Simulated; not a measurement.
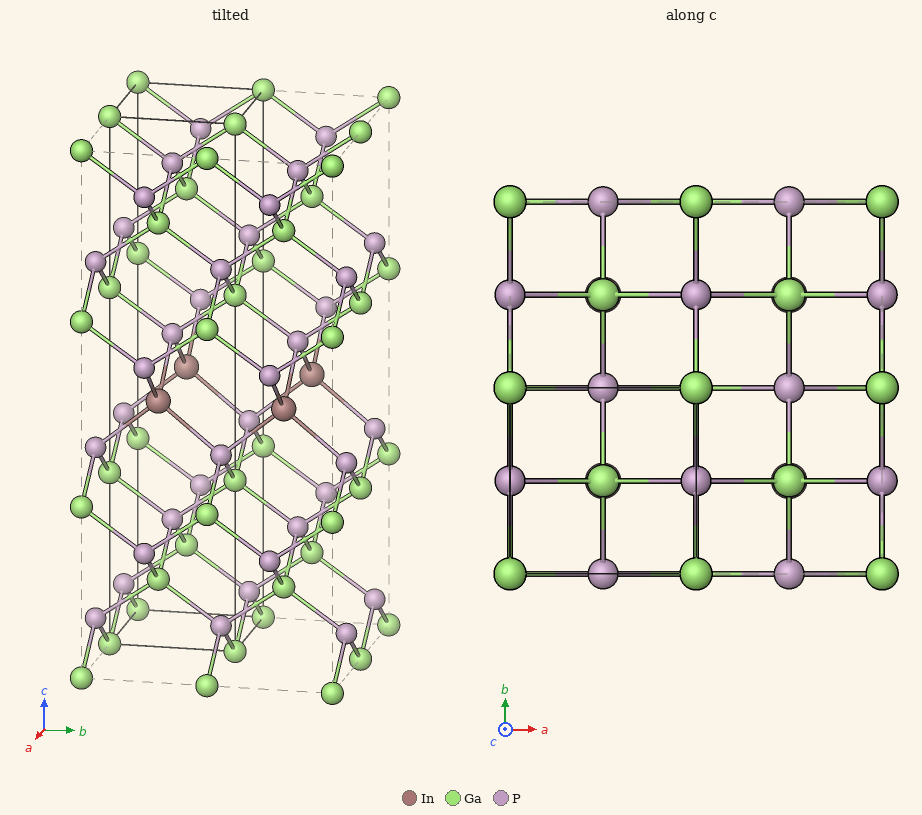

This ball-and-stick model is shown slightly off an axis and along the c axis. Solid lines give the conventional unit cell, repeated here 2×2×1 times.

InGa5P6, space group P-4m2 (No. 115), a = 3.94 Å, b = 3.94 Å, c = 16.80 Å, α = 90.00°, β = 90.00°, γ = 90.00°.

Run with an electronic-structure code, DFT PBE, scalar-relativistic, plane waves, PAW and these settings: an energy cutoff of 420 eV, Brillouin-zone sampling on an 8×8×2 mesh, Gaussian smearing of 0.02 eV, no spin polarisation.

Question: What is the electronic character?

Answer: A semiconductor at this level, with a gap of 1.24 eV, direct.

It derives from a structure type filled with these elements by a generator (whether the compound takes this form wasn't checked). Earlier steps of the study, as a rule a relaxation of our own, may have changed the cell and positions, so they can lie some per cent off the listed ones. It went into a calculation with the program.

The run behind this (12 atoms in its input, 3 SCF iterations) took 71 s of wall time on 4 threads of AMD EPYC 7R43 (Zen 3), with a peak memory of 1 GiB. The host was shared, and the program was a development build.
